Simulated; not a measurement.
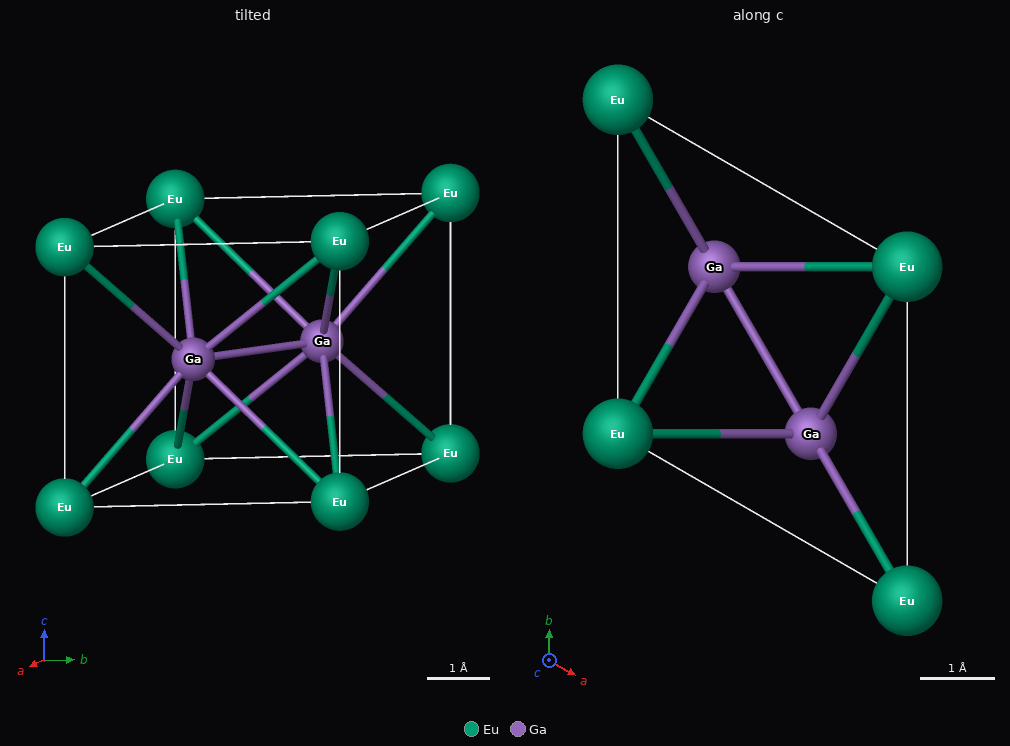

Ball-and-stick representation of a periodic structure, projected slightly off an axis and along the c axis. One conventional unit cell is framed, with atoms on its boundary repeated. Cell: a = 4.52 Å, b = 4.52 Å, c = 4.32 Å, α = 90.00°, β = 90.00°, γ = 120.00°.

The geometry is that of a generated cell, made by putting these elements into a known structure type (the compound may or may not exist in this form), without relaxation. An electronic-structure calculation with the program was run on it.

Question: Explain the picture.

Answer: Formula: EuGa$_{2}$. The lattice is primitive hexagonal and the space group P6/mmm (No. 191). Prototype: AlB₂ type. The cell has 3 atoms, namely 1 Eu, 2 Ga. About every Eu there are twelve Ga at about 3.4 Å. Each Ga atom is coordinated by six Eu and three Ga (about 3.4 Å to Eu, 2.6 Å to Ga). The bonds build a three-dimensional framework.

All computed values are from DFT, PAW plane waves, PBE. Settings: plane waves to 420 eV, k-points about 0.28 Å⁻¹ apart, Fermi-Dirac smearing of 0.1 eV, collinear spins.

Question: Which atoms carry magnetic moments in this run, and how do they order?

Answer: The state reached is ferromagnetic. Sizes: Eu 6.8 μB; net moment 14.2 μB in the run's cell of 6 atoms.

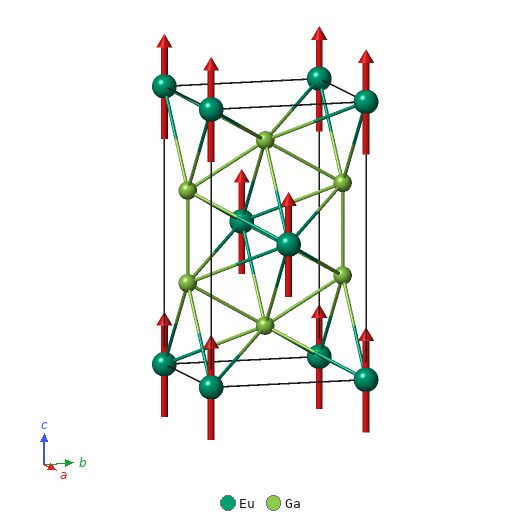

Site moments above 0.25 μB as arrows, small induced ones on non-metal atoms left out (red along the largest or up, blue against, purple across). The run's cell of 6 atoms is drawn in a reduced setting, so axes and origin can differ from the first picture.

Question: Is the electronic structure metallic or gapped?

Answer: A metal: bands cross the Fermi level.

Question: Give the Bader charge of each element.

Answer: Eu +1.25 e; Ga -0.63 e.

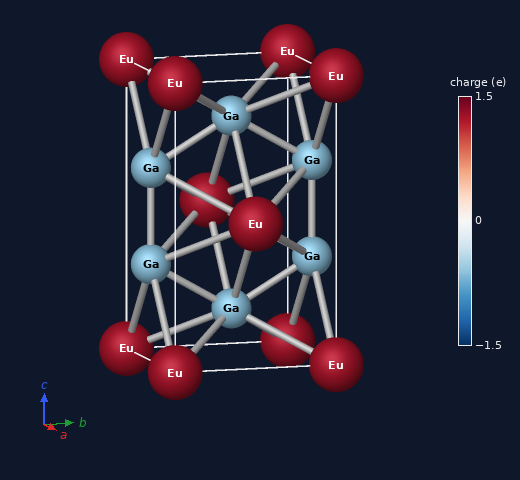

The atoms coloured by those charges. The run's cell of 6 atoms is drawn in a reduced setting, so axes and origin can differ from the first picture.

Question: Is this the optimised geometry for these settings?

Answer: No. All forces vanish to within 0.01 eV/Å. The pressure is -3.5 GPa, so the cell would contract.

Time and hardware: the run behind this (6 atoms in its input) took 3.6 min on one thread (processor not recorded). The program was a development build.
